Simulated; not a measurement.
KCl: band-structure calculation

The run: band-structure calculation of KCl (Cmmm, 2 atoms in the cell). Method and program: DFT, r2SCAN, plane waves, PAW, no spin polarisation.

The structure was built on a prototype by a generator. The geometry comes from this level: r2SCAN (a point of a series of strains). It belongs to a series of runs on one base structure; here: shear_xy strain +1.9%. Figures and captions count atoms from 1; the log counts them from 0 in places.

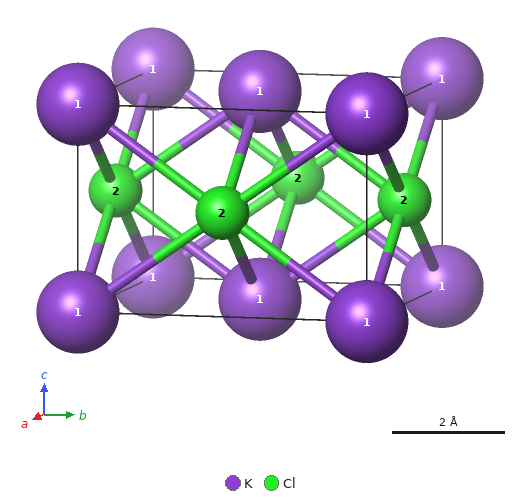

**Figure 1.** The input geometry (ball-and-stick view of the cell 2 times as large as that of the calculation, set on its symmetry axes, seen slightly off an axis; atoms are numbered from 1 in the order of the input). Near neighbours in the crystal (not all of them lie inside the picture): K has 8 Cl at 3.25 to 3.29 Å; Cl has 8 K at 3.25 to 3.29 Å.

Key numbers:

| quantity | value |
| --- | --- |
| outcome | converged |
| space group (tolerance 0.01 Å) | Cmmm (65) |
| electrons treated | 16 |
| free energy | −2630.3740 eV |
| Fermi energy | 2.176 eV |
| gap on the k-point mesh | 5.80 eV |
| pressure | 0.01 GPa |
| largest force (length of the vector) | under 0.001 eV/Å |
| hardware | 4 threads of an x86-64 CPU, shared host |
| wall time | 8.5 s (CPU time 20 s) |
| peak memory | 0.53 GiB |

The input:
```yaml
crystal:
  lattice:
    - [3.7711682906, 0.0350718651, 0.0]
    - [0.0350718651, 3.7711682906, 0.0]
    - [0.0, 0.0, 3.7711682906]
  atoms:
    - { symbol: K, position: [0.0, 0.0, 0.0] }
    - { symbol: Cl, position: [0.5, 0.5, 0.5] }
kpoints:
  mp_grid: { grid: [8, 8, 8] }
  band_path:
    path: [[0.0, 0.0, 0.0], [0.0, 0.5, 0.0], [0.5, 0.5, 0.0], [0.5, 0.5, 0.5]]
    npoints: 1
hamiltonian:
  xc: r2scan
scf:
  occupations: { method: fixed }
  n_extra_bands: 4
output:
  forces: true
  stress: true
  eigenvalues: true
  write_density: true
  write_potential: true
  elf: true
  volumetric_format: npy
```

Launch command:
```bash
dft run input.yaml --threads 4 --pin off --max-ram 3686MiB --backend cpu --events-out ev --progress --plain --runs-dir out
```

What the program printed:
```
scf.n_extra_bands = 4 over 8 filled bands (N_el = 16.0): the run solves 12 bands
Engine: dft, x86_64-unknown-linux-gnu
Pseudopotentials: kind: paw
Pseudopotential: K, paw, valence charge 9, recommended cutoff 500 eV (meta_gga), K.paw
Pseudopotential: Cl, paw, valence charge 7, recommended cutoff 500 eV (meta_gga), Cl.paw
Functional definition: r2SCAN
  parameter k0 = 0.174
  parameter k1 = 0.065
  parameter a1 = 4.9479
  exchange = r2scan_x(k0 = k0, k1 = k1, a1 = a1)
  correlation = r2scan_c
Crystal: 2 atoms, lattice volume = 53.628 Å³
Basis set: ecut = 500 eV, 1357 PW (Γ), exchange–correlation on 120×120×120 points (64 copies of the dense FFT grid, shifted against one another)
Bands: 12, of which v1, the nominal top of the filled ones, is band 8 counted from 1 (7 counted from 0)
Symmetry: 8 space group operations
Space group: Cmmm (ITA 65), of the structure as read, at distance tolerance 3.8e-5 Å
k-points: 105 of 512
Non-local potential: K, projectors of the file, l = 0: 3, l = 1: 2, l = 2: 2
Non-local potential: Cl, projectors of the file, l = 0: 2, l = 1: 2, l = 2: 2
PAW form: soft (Blöchl's): semilocal exchange-correlation on the pseudo side does not see the compensation charge
PAW frozen core: K, regenerated for the run's functional (the file was generated under x = pbe(κ = 0.804, μ = 0.2195149727645171), c = pbe(β = 0.06672455060314922))
PAW frozen core: Cl, regenerated for the run's functional (the file was generated under x = pbe(κ = 0.804, μ = 0.2195149727645171), c = pbe(β = 0.06672455060314922))
PAW one-centre angular grid: K, 302 points (default); XC on 160 Gauss nodes
PAW one-centre angular grid: Cl, 302 points (default); XC on 160 Gauss nodes
Initial density: superposition of atomic densities (neutral atoms: chi_scale 0, normalization atom), corrected by the library's trained network
Initial wavefunctions: pseudopotential atomic-orbital guess
Functional: x = r2scan, c = r2scan; τ floored in thin density (d = 2e-4 eV/Å³)
SCF iter   1: F=—  HF=-2630.358311 eV  |F-HF|=—  |Δ(HF+E_count)|=         —  Δρ=4.27e-3  dr2=5.29e-3  dr2_τ=1.46e-3  ethr=1.77e-3  ⟨swp⟩=4.8  Hψ=7028  notcnv=0  defer=84
preconditioner: auto → none  [insulator: Δε(μ)=5.810 eV  Ē_g=16.299 eV  n_scr=6 (ndim 8)  ℏωp=19.0 eV  f_vac=0.003  ε∞_Penn≈2.4]
SCF iter   2: F=—  HF=-2630.373985 eV  |F-HF|=—  |Δ(HF+E_count)|=   1.57e-2  Δρ=1.76e-3  dr2=7.10e-4  dr2_τ=7.01e-5  ethr=3.31e-5  ⟨swp⟩=2.8  Hψ=3178  notcnv=0  defer=187
SCF iter   3: F=—  HF=-2630.374035 eV  |F-HF|=—  |Δ(HF+E_count)|=   5.02e-5  Δρ=4.46e-4  dr2=4.55e-5  dr2_τ=1.05e-5  ethr=4.44e-6  ⟨swp⟩=2.6  Hψ=2134  notcnv=0  defer=209
SCF iter   4: F=—  HF=-2630.374040 eV  |F-HF|=—  |Δ(HF+E_count)|=   5.19e-6  Δρ=8.36e-5  dr2=1.63e-6  dr2_τ=9.69e-7  ethr=2.84e-7  ⟨swp⟩=2.1  Hψ=1645  notcnv=0  defer=128
iter 5 did not close the SCF: its close was put off for the readings that it lacked (scf_convergence_deferred on its scf_iter line)
SCF iter   5: F=-2630.374041 eV  HF=-2630.374041 eV  |F-HF|=2.72e-8  |Δ(HF+E_count)|=   6.10e-7  Δρ=1.21e-5  dr2=2.31e-8  dr2_τ=8.52e-9  ethr=1.02e-8  ⟨swp⟩=2.6  Hψ=2026  notcnv=0  defer=143
SCF iter   6: F=-2630.374041 eV  HF=-2630.374041 eV  |F-HF|=4.47e-10  |Δ(HF+E_count)|=   3.06e-8  Δρ=1.85e-6  dr2=1.33e-9  dr2_τ=1.63e-10  ethr=1.44e-10  ⟨swp⟩=8.1  Hψ=10202  notcnv=0
SCF 1 converged in 6 iterations: F = -2630.374041 eV  dr2 = 1.33e-9
  greatest PAW one-centre occupation: 0.989 electrons in one spin orbital (limit 2), on the K atom at site 0 (counted from 0), in its partial waves of l = 0
NSCF: frozen V_eff on 4 k-points
SCF converged after 6 iterations
Free energy (F): -2630.374041 eV
Harris-Foulkes:  -2630.374041 eV  (|F-HF|=4.47e-10)
Internal energy: -2630.374041 eV  (E = F + TS)
E sigma→0 (E₀):  -2630.374041 eV
Fermi energy:    2.175688 eV
--- Per-component energies (eV) ---
  E_band       = -124.604296
  E_kinetic    = 415.726690
  E_local      = -735.371876  (includes V_loc(G=0)·N_el)
  E_nonlocal   = 40.787809
  E_hartree    = 239.390151
  E_xc         = -239.060725
  E_vxc        = -322.389251  (∫ρ·V_xc dr)
  E_paw        = -1454.410600  (= ΣΔE_a)
  E_vpaw       = -20.444804  (= ΣTr[D̂ρ^β])
  E_aug_tail   = 0.000033  (compensation charges beyond the density's cutoff)
  E_vtau       = 18.307644  (kinetic-family band-sum trace: ∫τ·v_τ [+ j·A + Jᵃ·Aᵃ] dr)
  E_ewald      = -897.102931
  E_core_change = -0.332592  (= ΣΔE_core)
  E_smearing   = -0.000000  (= −TS)
  E_closure    = 0.000000  (closes the sum)
  Σ components = -2630.374041   (vs F -2630.374041, Δ=0.00e0)
--- Forces (eV/Å), atoms counted from 1 ---
  atom   1  K      0.00000000     0.00000000     0.00000000
  atom   2  Cl     0.00000000     0.00000000     0.00000000
  max |Σ_I F_I| component: 7.49e-30 eV/Å
--- Stress (GPa, compression-positive) ---
        0.005680      -0.148692       0.000000
       -0.148692       0.005680       0.000000
        0.000000       0.000000       0.007682
  P = ⅓ Tr σ = 0.0063 GPa (0.063 kbar)
--- Band table (eV; the first three rows and the last of 105) ---
  k-point 0: bands = ["-26.8361", "-11.0510", "-9.4440", "-9.4438", "-9.4437", "1.9516", "1.9608", "1.9706", "7.9775", "9.2570", "9.2595", "13.6418"]
  k-point 1: bands = ["-26.8326", "-11.0709", "-9.4385", "-9.4384", "-9.4293", "1.6512", "1.9463", "1.9710", "8.3544", "9.3963", "9.6134", "13.6026"]
  k-point 2: bands = ["-26.8243", "-11.1214", "-9.4258", "-9.4246", "-9.3886", "1.0143", "1.9331", "1.9716", "9.2320", "9.7910", "10.4918", "13.5520"]
  k-point 104: bands = ["-26.7704", "-10.5788", "-9.6456", "-9.6371", "-9.6321", "0.7135", "0.7185", "0.7244", "11.6861", "11.7854", "11.8845", "13.0295"]
```

File bands.tsv:
```
# k_distance	band_0	band_1	band_2	band_3	band_4	band_5	band_6	band_7	band_8	band_9	band_10	band_11
# fermi_ev = 2.175688
# lock_threshold_ev = 1e-6
# [0, 0, 0] at k_distance = 0.000000
# [0, 0.5, 0] at k_distance = 0.833164
# [0.5, 0.5, 0] at k_distance = 1.666327
# [0.5, 0.5, 0.5] at k_distance = 2.499383
# levels_relative_to = fermi_ev
# free_energy_ev = -2630.374041
# largest_residual_norms_ev = 1.628e-4 4.197e-4 2.961e-4 3.428e-4 2.671e-4 1.862e-3 1.698e-3 1.839e-3 8.294e-4 1.631e-3 1.474e-3 1.545e-3
0.000000	-29.011744	-13.226722	-11.619701	-11.619443	-11.619403	-0.224087	-0.214862	-0.205079	5.801835	7.081322	7.083788	11.466116
0.833164	-28.988121	-13.374026	-11.585309	-11.581986	-11.490666	-1.903471	-0.234074	-0.234005	8.561301	8.710699	9.314972	10.733500
1.666327	-28.966542	-12.919600	-11.886654	-11.874823	-11.554626	-1.314101	-1.275027	0.000000	6.845321	8.077076	9.680063	9.699317
2.499383	-28.946046	-12.754493	-11.821270	-11.812804	-11.807761	-1.462236	-1.457197	-1.451253	9.510406	9.609754	9.708859	10.853774
```

File rho_z.tsv:
```
# z_ang	rho[e/angstrom^3]
# format = dft-planar-average/11
# lattice	3.771168291	0.035071865	0.000000000
# lattice	0.035071865	3.771168291	0.000000000
# lattice	0.000000000	0.000000000	3.771168291
# sites	2
# site	19	0.000000000	0.000000000	0.000000000
# site	17	1.903120078	1.903120078	1.885584145
0.000000	5.001572e-1
0.125706	4.868869e-1
0.251411	4.462495e-1
0.377117	3.806589e-1
0.502822	3.021429e-1
0.628528	2.294212e-1
0.754234	1.782087e-1
0.879939	1.554526e-1
1.005645	1.606787e-1
1.131350	1.896846e-1
1.257056	2.353618e-1
1.382762	2.848134e-1
1.508467	3.223342e-1
1.634173	3.399470e-1
1.759879	3.425900e-1
1.885584	3.415598e-1
2.011290	3.425900e-1
2.136995	3.399470e-1
2.262701	3.223342e-1
2.388407	2.848134e-1
2.514112	2.353618e-1
2.639818	1.896846e-1
2.765523	1.606787e-1
2.891229	1.554526e-1
3.016935	1.782087e-1
3.142640	2.294212e-1
3.268346	3.021429e-1
3.394051	3.806589e-1
3.519757	4.462495e-1
3.645463	4.868869e-1
```

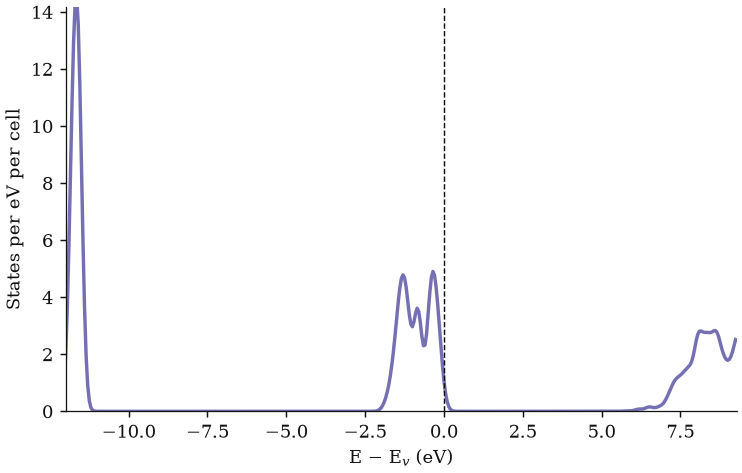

**Figure 2.** Density of states (the curve is built from the levels of the k mesh with Gaussians 0.3 eV wide, which also blur the band edges), with energies from the valence-band top. There is a gap of 5.80 eV on the k-point mesh. Small ripples come from the finite k-point mesh.

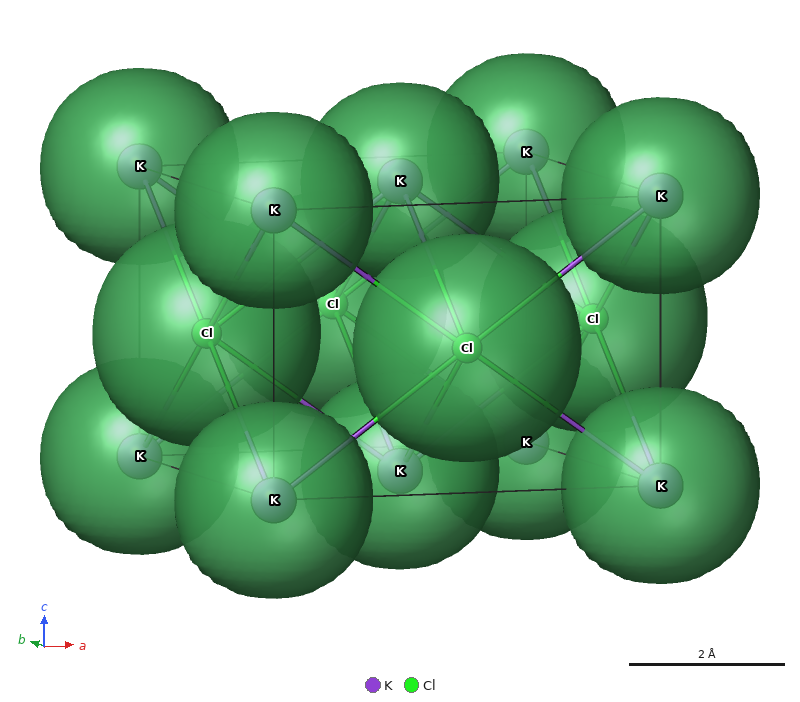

**Figure 3.** Isosurface of the valence charge density (pseudo) at 0.1 e/Å³ (green), seen slightly off an axis. Sticks mark near contacts. The outline is the cell set on symmetry axes. At this value the density breaks into separate islands; it holds about 90 % of the electrons treated as valence (semicore included). It is pinched off along the K–Cl (3.25 Å) and K–Cl (3.29 Å) contacts. On the grid the lowest density along these lines, outside the cores, is 0.07 e/Å³ (K–Cl, 3.25 Å) and 0.06 e/Å³ (K–Cl, 3.29 Å). In a PAW calculation such maps are meaningful between the atoms, not at the nuclei.

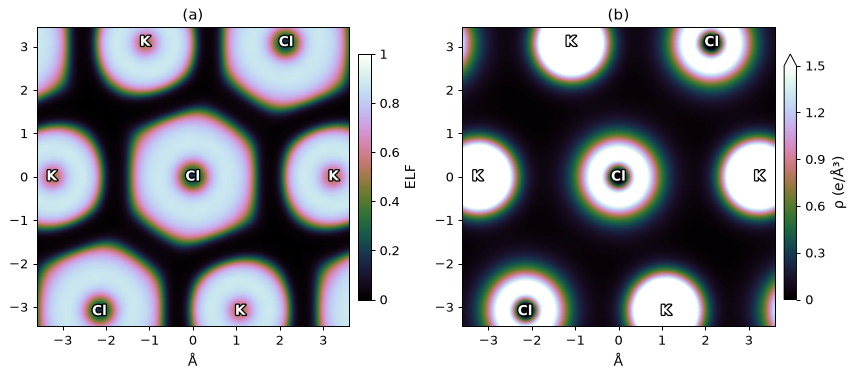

**Figure 4.** (a) ELF; (b) valence electron density on the (111) plane of the conventional cell. Atoms in the plane: K and Cl. K–Cl (3.25 Å): ρ is about 0.07 e/Å³ halfway; the ELF is about 0.05 at the midpoint (two separate closed shells). K–Cl (3.29 Å): the density is about 0.07 e/Å³ at the midpoint; the ELF is about 0.05 at the midpoint, which marks two separate closed shells. Away from the nuclei the density in this plane falls to 0.01 e/Å³ at its lowest. The strong features right at K lie inside the PAW spheres (semicore, d or f shells) and say nothing about bonding.
